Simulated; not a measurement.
Take the following structure.

```
Lu Se
1.0
     5.63457    0.00000    0.00000
     0.00000    5.63457    0.00000
     0.00000    0.00000    5.63457
Lu Se
4 4
Direct
  0.50000 0.00000 0.00000
  0.00000 0.50000 0.00000
  0.00000 0.00000 0.50000
  0.50000 0.50000 0.50000
  0.00000 0.00355 0.00000
  0.50000 0.50355 0.00000
  0.50000 0.00355 0.50000
  0.00000 0.50355 0.50000
```

Question: Interpret the file: composition, symmetry and coordination.

Answer: The stoichiometry is LuSe. Strictly the space group is I4mm (No. 107, within 0.01 Å). It is a distorted form of a face-centred cubic structure, space group Fm-3m (No. 225) within 0.25 Å: rock salt (NaCl type). One cell contains 4 Lu, 4 Se, 8 atoms in all. Each Lu atom is coordinated by six Se in an octahedral arrangement at 2.80 to 2.84 Å. Each Se has six Lu in an octahedral arrangement at 2.80 to 2.84 Å. The bonds build a three-dimensional framework.

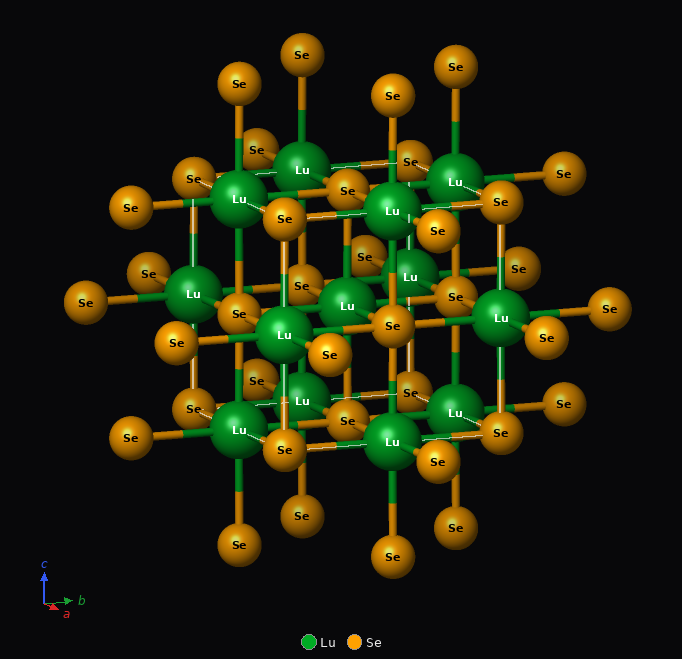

The image is a ball-and-stick drawing of a crystal, viewed slightly off an axis. The parallelepiped is the drawn cell (a repeat of the simulation cell). A few atoms beyond the faces are included.

It goes back to a structure type known for this compound. The cell was then strained or its atoms displaced on purpose. The program was used for an electronic-structure calculation on it.

A run of the PBE single point with spin-orbit coupling behind this (2 atoms in its input) took 51 s (wall time) on 4 threads of AMD EPYC (Zen 3), with a peak memory of 0.88 GiB. The command was `dft run input.yaml --threads 4 --pin off --max-ram 8192MiB --backend cpu --events-out ev --progress --plain --runs-dir out`. The host was shared with other jobs. The program was a development build.
